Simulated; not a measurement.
## Electronic structure of Si3N4 in real space

Input file:

```
crystal:
  lattice:
    - [-3.23735, 3.23735, 3.302097]
    - [3.23735, -3.23735, 3.302097]
    - [3.23735, 3.23735, -3.302097]
  atoms:
    - { symbol: Si, position: [0.25, 0.125, 0.875] }
    - { symbol: Si, position: [0.875, 0.25, 0.125] }
    - { symbol: Si, position: [0.75, 0.375, 0.625] }
    - { symbol: Si, position: [0.625, 0.75, 0.375] }
    - { symbol: Si, position: [0.125, 0.875, 0.25] }
    - { symbol: Si, position: [0.375, 0.625, 0.75] }
    - { symbol: "N", position: [0.5628, 0.5628, 0.5628] }
    - { symbol: "N", position: [0.4372, 0.5, 0.0] }
    - { symbol: "N", position: [0.5, 0.0, 0.9372] }
    - { symbol: "N", position: [0.0, 0.4372, 0.5] }
    - { symbol: "N", position: [0.9372, 0.5, 0.0] }
    - { symbol: "N", position: [0.0628, 0.0628, 0.0628] }
    - { symbol: "N", position: [0.0, 0.9372, 0.5] }
    - { symbol: "N", position: [0.5, 0.0, 0.4372] }
kpoints:
  mp_grid: { grid: [6, 6, 6] }
scf:
  occupations: { method: fermi_dirac, width: 0.02 }
hamiltonian:
  xc: pbe
  pseudopotentials: { kind: paw, frozen_core: stored }
output:
  forces: true
  stress: true
  populations: true
  efg: { quadrupole_moments_barn: { "N": 0.02044 } }
  write_density: true
  write_potential: true
  elf: true
  volumetric_format: npy
relax:
  f_tol: 0.02
  max_steps: 60
```

Command:

```sh
dft run input.yaml --threads 4 --pin off --max-ram 8192MiB --backend cpu --events-out ev --progress --plain --runs-dir out
```

Below, planes, directions and counts refer to the conventional cell (a = 6.47 Å, b = 6.47 Å, c = 6.60 Å, α = 90.00°, β = 90.00°, γ = 90.00°).

The fields are those of the relaxed geometry.

Space group I-42d; computed pressure about −3 GPa in this cell.

These are results of DFT, PBE, plane-wave PAW, default files, scalar-relativistic, frozen cores, not measurements.

Core electrons are frozen (PAW), and the valence fields are smoothed inside the atomic spheres.

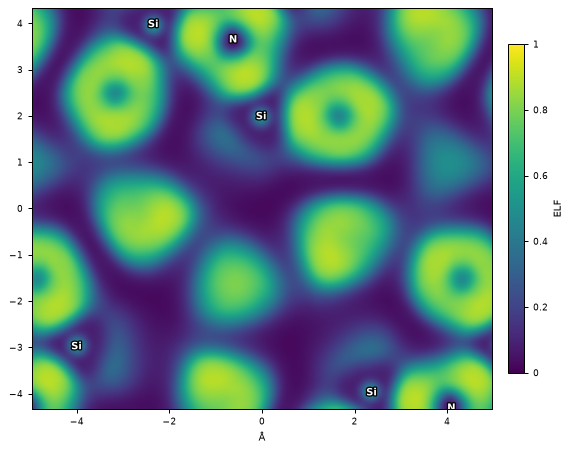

Figure 1. ELF on the (111) plane of the conventional cell.

What does the map show?

Atoms in the plane: Si and N.
Atoms just off the plane (Si, 0.9 Å away and N, 0.3 Å away) can leave unmarked features too.
Si–N (1.76 Å): the ELF peaks at about 0.90 between the atoms; a shared but strongly polarised pair.

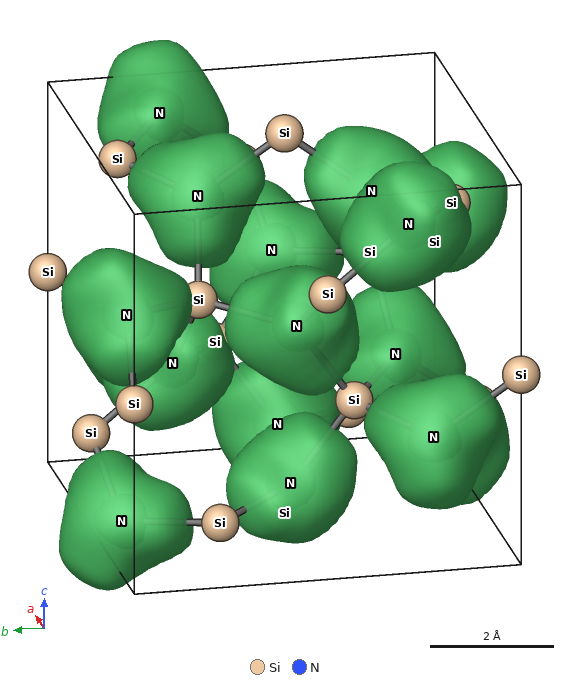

Figure 2. Isosurface of the ELF at 0.65 (green), seen at an oblique angle. Core shells and regions of very low density are left out. Sticks mark near contacts.

Describe the localisation domains.

The ELF exceeds this value in 16 regions on N in which the atom's valence shell and bonds are merged, counted in one cell of 28 atoms. Regions shared between cells count once.

Does the calculation make it a metal, or give it a gap?

It is gapped, with a Kohn–Sham gap of 4.0 eV at the computed k-points, an upper bound to the gap of this method.

The run behind this (14 atoms in its input) needed 17 s of wall time on 4 threads of Intel Xeon Platinum 8488C (Sapphire Rapids), with a peak memory of 0.61 GiB. The host was shared with other jobs. The program was a development build.
